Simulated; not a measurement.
Sn (Pm-3m, No. 221): the geometry relaxed with DFT, r2SCAN, plane waves (500 eV) with PAW, scalar-relativistic; the starting structure was generated, so it need not be a known form of this composition.

```
Sn
1.0
     3.05193    0.00000    0.00000
     0.00000    3.05193    0.00000
     0.00000    0.00000    3.05193
Sn
1
Direct
  0.00000 0.00000 0.00000
```

Question: What will a dark-field STEM-like image along [110] show? Simulated incoherent Z contrast: every atom adds Z^1.6 spread by a probe of 1.09 Å full width; channelling and multiple scattering are left out. The probe carries 25 % of its weight in a tail 2.5 times as wide. The display is stretched by a gamma of 0.8; percentages refer to the linear signal. Shot noise and the speckle of an amorphous layer were added.

Answer: The columns repeat on a rectangular net of 2.16 × 3.05 Å (plane group p2mm). All columns are alike (Sn). The shortest distance between visible columns is 2.16 Å in projection. Along the beam the structure repeats every 4.32 Å (by the cell; the image doesn't show it).

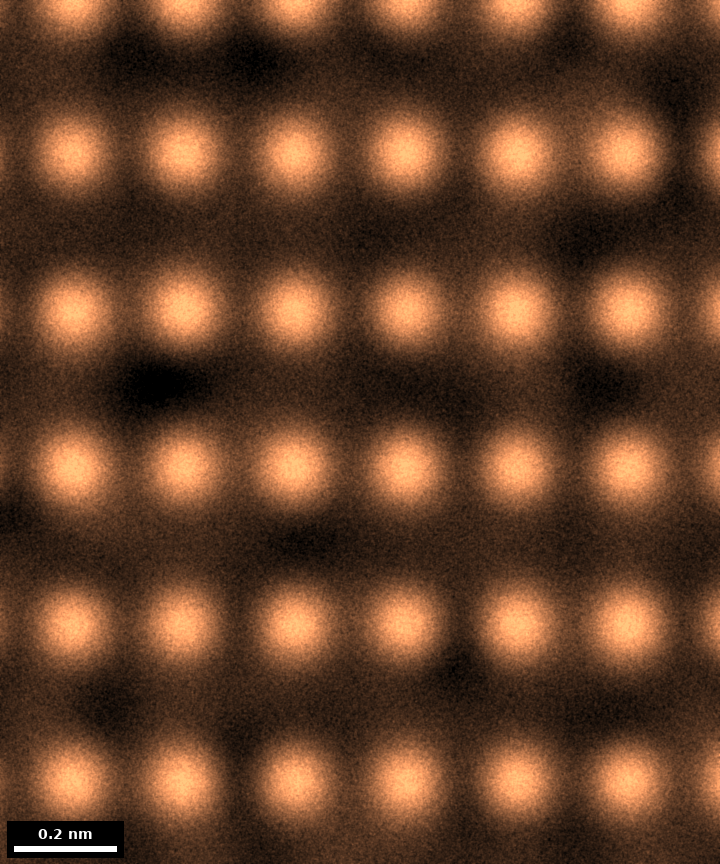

The simulated image.

Timing: the r2SCAN relaxation behind this took 17 s on one thread of Intel Xeon Platinum 8259CL (Skylake/Cascade Lake). The command was `dft run input.yaml --threads 1 --pin off --max-ram 3584MiB --backend cpu --events-out ev --progress --plain --runs-dir out`. The host was shared, so the time is rough. The program was a development build.
